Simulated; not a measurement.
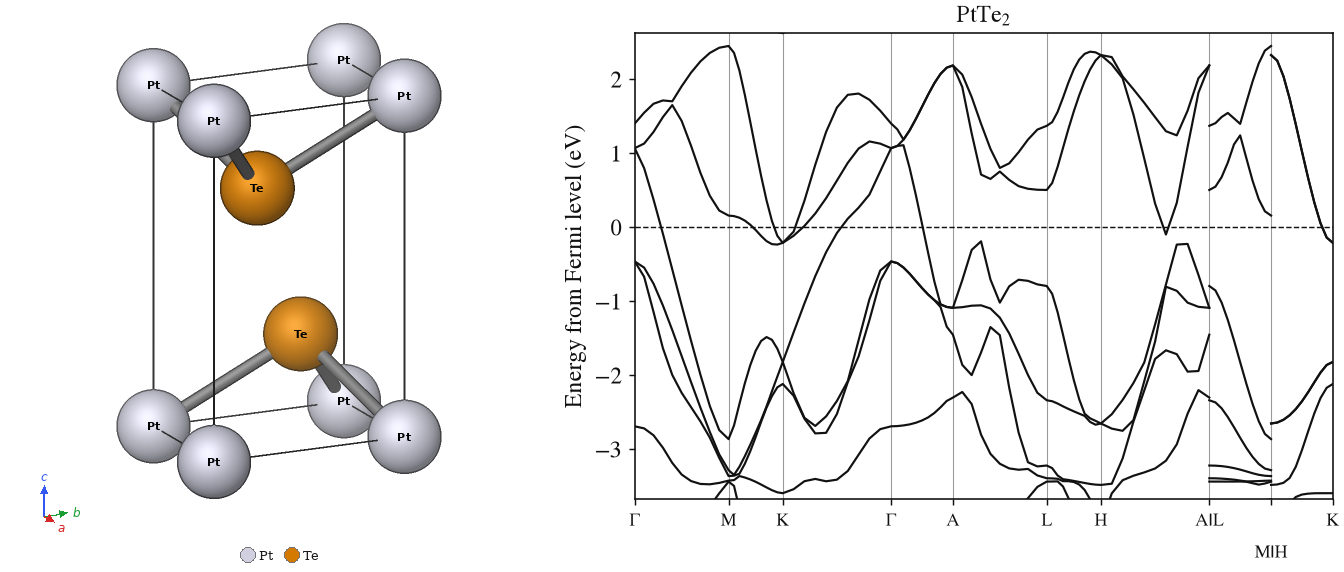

Band structure, beside the structure. Energies are counted from the Fermi level.

Structure: CdI2-type PtTe2, space group P-3m1 (No. 164), 3 atoms in the cell, relaxed with r2SCAN+rVV10; a = 4.038 Å, c = 5.311 Å (hexagonal axes).

PBE, built-in PAW set, no spin polarisation, no spin-orbit coupling, 12×12×6 k mesh, 420 eV cutoff, Fermi-Dirac smearing of 0.02 eV.

**Is there a gap at the Fermi level?**

A metal: bands cross the Fermi level along this path.

Spin-orbit coupling is left out, which matters for Pt and Te. The cell is at 3 GPa in this functional. Bands are joined in order of energy, so crossings between the computed points show as kinks or gaps.

Cost: the PBE band structure behind this (3 atoms in its input) needed 7.6 s of wall time on 2 threads of Arm Neoverse V1, with a peak memory of 0.4 GiB. The host was shared, so the time is rough. The program was a development build.
